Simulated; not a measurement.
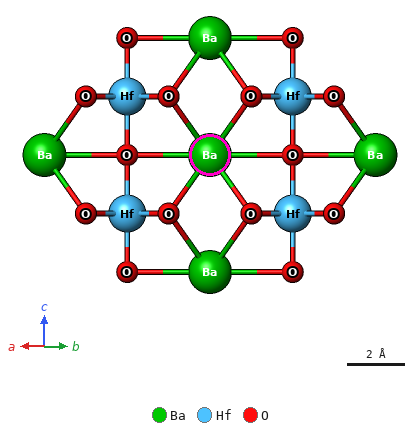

Perfect BaHfO3. The picture is a ball-and-stick view of the atoms within 6.0 Å of one point, in a slice 5.0 Å thick across the line of sight, seen along [110].

Method: DFT, PBEsol, PAW, plane waves. Settings: plane-wave cutoff 420 eV; k-point mesh 1 × 1 × 1; mesh shifted by (0.25, 0.25, 0.25); collinear spin. Fermi-Dirac smearing of 0.01 eV. A uniform background neutralises the charged cell. The axes drawn are those of the host's conventional cell.

A barium atom is replaced by vanadium at the ringed place, in charge state +2. The supercell has 40 sites, and the atoms are relaxed at the host's cell.

How do the neighbours respond?

Answer. In the host the Ba atom has 12 O at 2.94 Å; the V atom ends with 5 O at 1.77 to 2.04 Å. Of the host's atoms, an oxygen atom moves furthest from its site, by 1.15 Å. The V atom itself moves about 1.27 Å from where it was put, the exact value depending on how a shift of the host is counted. The cell's net moment is 1.00 μB.

The relaxed defect, seen from the same direction:

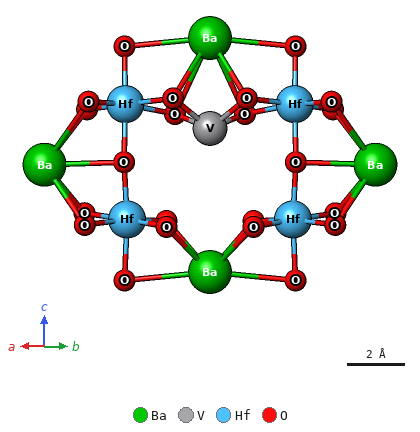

Limits of the set-up: the periodic images lie only 8.3 Å apart, so the values are limited by the cell's size; the cell is charged, on a uniform background, and energies carry no finite-size correction.

Cost: a run of the calculation behind this (40 atoms in its input, 3 SCF iterations) took 21 s on one NVIDIA GB200 GPU, with 8 threads of Arm Neoverse V2. The command was `dft run in.yaml --threads 8 --pin off --max-ram 118750MiB --runs-dir r --events-out ev --progress --plain --backend cuda --devices 0, --max-vram 170GiB`. The machine was shared, so the time is rough. The program was a development build.
